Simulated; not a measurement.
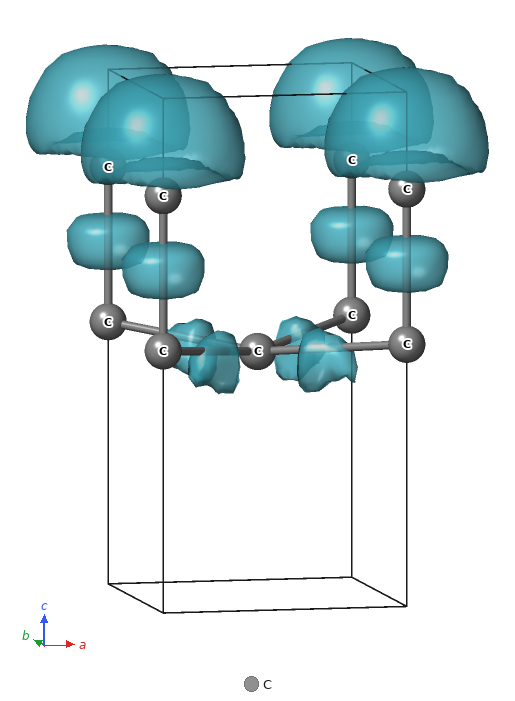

C. Isosurface of the electron localisation function at 0.8 (cyan), seen slightly off an axis. Only the valence region is drawn (cores and ρ < 0.01 e/Å³ removed). Sticks mark near contacts.

Space group P4mm; a structure generated by program, which may or may not match a known phase.

Level of theory: DFT PBE, scalar-relativistic, plane waves, PAW.

Core electrons are frozen (PAW), and the valence fields are smoothed inside the atomic spheres.

Input file:

```
crystal:
  lattice:
    - [2.3450473335, 0.0, 0.0]
    - [0.0, 2.3450473335, 0.0]
    - [0.0, 0.0, 4.7839537311]
  atoms:
    - { symbol: C, position: [0.0, 0.0, 0.5109174255] }
    - { symbol: C, position: [0.0, 0.0, 0.8174645916] }
    - { symbol: C, position: [0.5, 0.5, 0.4656441429] }
basis:
  ecutwfc: 420
kpoints:
  mp_grid: { grid: [20, 20, 10] }
hamiltonian:
  xc: pbe
scf:
  occupations: { method: gaussian, width: 0.1 }
output:
  forces: true
  stress: true
  eigenvalues: true
  write_density: true
  write_potential: true
  elf: true
  volumetric_format: npy
relax:
  adjacent_minimum: "off"
  f_tol: 0.01
  max_steps: 80
  cell: { stress_tol: 0.05 }
```

Command:

```sh
dft run input.yaml --threads 1 --pin off --max-ram 2560MiB --backend cpu --events-out ev --progress --plain --runs-dir out
```

Below, planes, directions and counts refer to the conventional cell (a = 2.35 Å, b = 2.35 Å, c = 4.87 Å, α = 90.00°, β = 90.00°, γ = 90.00°).

The fields are those of the run's last geometry, not of the input's.

Q: Identify the bonds, lone pairs and shells in this picture.

A: The ELF exceeds this value in five regions between bonded C–C atoms and one lobe on C, pointing away from the bonds (lone pairs), counted in one cell of 3 atoms. Any copies at cell faces, edges or corners count once.

Values along some short contacts:
C–C (1.47 Å): the ELF peaks at about 0.90 between the atoms. C–C (1.67 Å): the ELF peaks at about 0.85 between the atoms.

Cost: the PBE cell relaxation behind this (3 atoms in its input) took 3.5 min (wall time) on one thread of Intel Xeon at 2.5 GHz (Skylake/Cascade Lake), with a peak memory of 0.47 GiB. The host was shared with other jobs. The program was a development build.
